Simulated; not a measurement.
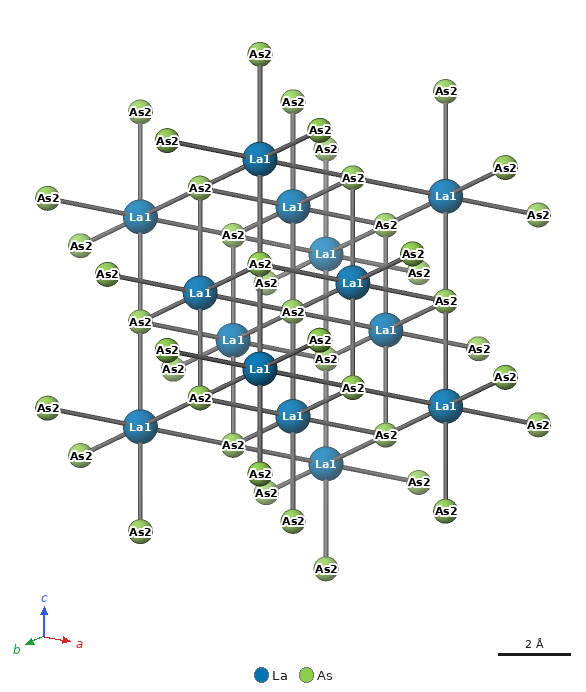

Reference structure: solid LaAs (built on the rocksalt type) at its r2SCAN-relaxed geometry. The picture is a ball-and-stick view of the conventional cell (4 times the calculation's cell), seen from a free direction. Lengths and directions refer to the drawn axes.

Level of theory: DFT, PBE, plane waves, PAW. Settings: plane-wave cutoff 420 eV; k-point mesh 8 × 8 × 8; occupations fermi dirac; smearing width 0.02 eV; no spin polarisation.

Now this is done to it. The cell is strained by +2.0 % along c and none across it (volume +2.0 %). The atoms were relaxed with r2SCAN under that strain, and this is a single point on that geometry.

What is the effect?

Answer. It costs 6.1 meV per atom. The pressure goes from −0.3 to −1.4 GPa. The principal stresses (compression positive) are −2.9 GPa along c and −0.7 GPa across it. All forces vanish by symmetry. Near-neighbour distances before and after: As–La 3.102 → 3.102 to 3.164 Å. The space group (tolerance 0.01 Å) goes from Fm-3m (No. 225) to I4/mmm (No. 139).

The changed structure in the same view:

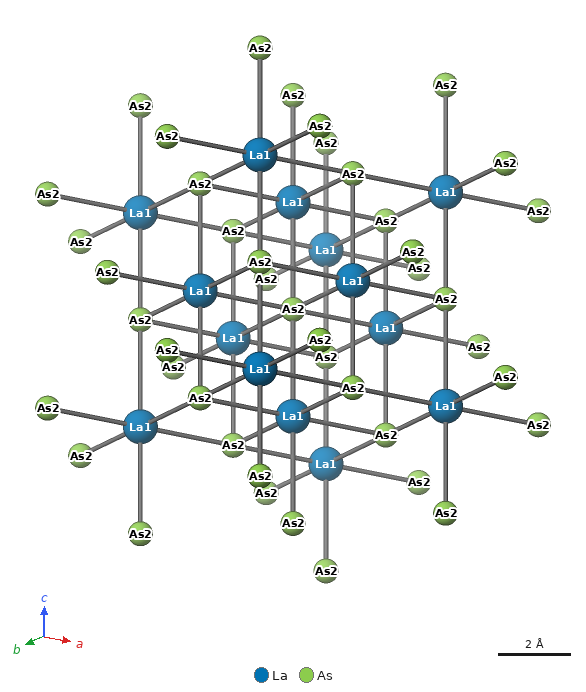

Time and hardware: of two timed runs behind this (PBE single point; inputs of 2 atoms), the shorter took 2.2 s of wall time and the longer 3.2 s, on 4 threads of Arm Neoverse V1. Launch command: `dft run input.yaml --threads 4 --pin off --max-ram 4608MiB --backend cpu --events-out ev --progress --plain --runs-dir out`. The hosts were shared, and the program was a development build.
